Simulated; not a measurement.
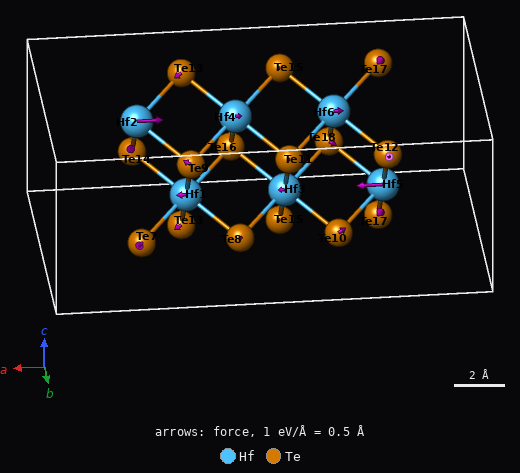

Starting geometry of a wire of composition HfTe2 with the computed forces as purple arrows. The picture is a ball-and-stick view of the cell of the calculation, with the vacuum cut short, seen from a free direction.

Case: armchair ribbon, 6 formula units a period.

All numbers below come from DFT PBE, scalar-relativistic, plane waves, PAW.

Input file:
```yaml
crystal:
  lattice:
    - [19.0, 0.0, 0.0]
    - [0.0, 12.8, 0.0]
    - [0.0, 0.0, 6.8972312827]
  atoms:
    - { symbol: Hf, position: [0.6571888818, 0.5, 0.3333333333] }
    - { symbol: Hf, position: [0.7619814696, 0.5, 0.8333333333] }
    - { symbol: Hf, position: [0.4476037061, 0.5, 0.3333333333] }
    - { symbol: Hf, position: [0.5523962939, 0.5, 0.8333333333] }
    - { symbol: Hf, position: [0.2380185304, 0.5, 0.3333333333] }
    - { symbol: Hf, position: [0.3428111182, 0.5, 0.8333333333] }
    - { symbol: Te, position: [0.7619814696, 0.6381676513, 0.1666666667] }
    - { symbol: Te, position: [0.5523962939, 0.6381676513, 0.1666666667] }
    - { symbol: Te, position: [0.6571888818, 0.6381676513, 0.6666666667] }
    - { symbol: Te, position: [0.3428111182, 0.6381676513, 0.1666666667] }
    - { symbol: Te, position: [0.4476037061, 0.6381676513, 0.6666666667] }
    - { symbol: Te, position: [0.2380185304, 0.6381676513, 0.6666666667] }
    - { symbol: Te, position: [0.6571888818, 0.3618323487, 0.0] }
    - { symbol: Te, position: [0.7619814696, 0.3618323487, 0.5] }
    - { symbol: Te, position: [0.4476037061, 0.3618323487, 0.0] }
    - { symbol: Te, position: [0.5523962939, 0.3618323487, 0.5] }
    - { symbol: Te, position: [0.2380185304, 0.3618323487, 0.0] }
    - { symbol: Te, position: [0.3428111182, 0.3618323487, 0.5] }
basis:
  ecutwfc: 420
kpoints:
  mp_grid: { grid: [1, 1, 5] }
hamiltonian:
  xc: pbe
scf:
  occupations: { method: gaussian, width: 0.05 }
output:
  forces: true
  stress: true
  eigenvalues: true
  populations: true
  write_density: true
  write_potential: true
  elf: true
  volumetric_format: npy
relax:
  adjacent_minimum: "off"
  f_tol: 0.02
  max_steps: 45
  cell: { fix: [a, b, alpha, beta, gamma], stress_tol: 0.03 }
```

Launched with:
```bash
dft run input.yaml --threads 4 --pin off --max-ram 9216MiB --backend cpu --events-out ev --progress --plain --runs-dir out
```

What follows when this structure is relaxed?

Answer. It isn't relaxed: the largest force vector, on Hf atoms, is 2.20 eV/Å. The final displacements follow the starting forces only in part (cosine between the two patterns 0.71). After 6 accepted moves (7 points after the start) the energy has fallen by 1.901 eV per cell of the calculation. The largest force component goes from 2.2 to 0.0063 eV/Å. The SCF was repeated once at an unchanged geometry on a basis and grid sized afresh for the cell, which shifted the energy by 1.4 meV per cell of the calculation at most. The largest moves relative to the layer's centre, 0.53 Å, are those of Hf2 and Hf5. Largest moves by element: Hf 0.53 Å, Te 0.52 Å. Along the periodic axis the drawn cell goes c 6.897 → 6.996 Å (+1.4 %). Some distances before and after: Hf2–Te14 2.901 → 2.719 Å, Hf2–Te13 2.901 → 2.740 Å, Hf1–Te16 2.901 → 3.025 Å, Hf3–Te16 2.901 → 2.821 Å. Among the angles between lasting bonds that change: Te7–Hf2–Te14 180.0° → 142.4°, Te10–Hf6–Te18 180.0° → 163.0°, Te7–Hf2–Te9 86.7° → 101.2°. The run took 8.7 min on 4 threads of Arm Neoverse N1 (shared host), peak memory 4.6 GiB.
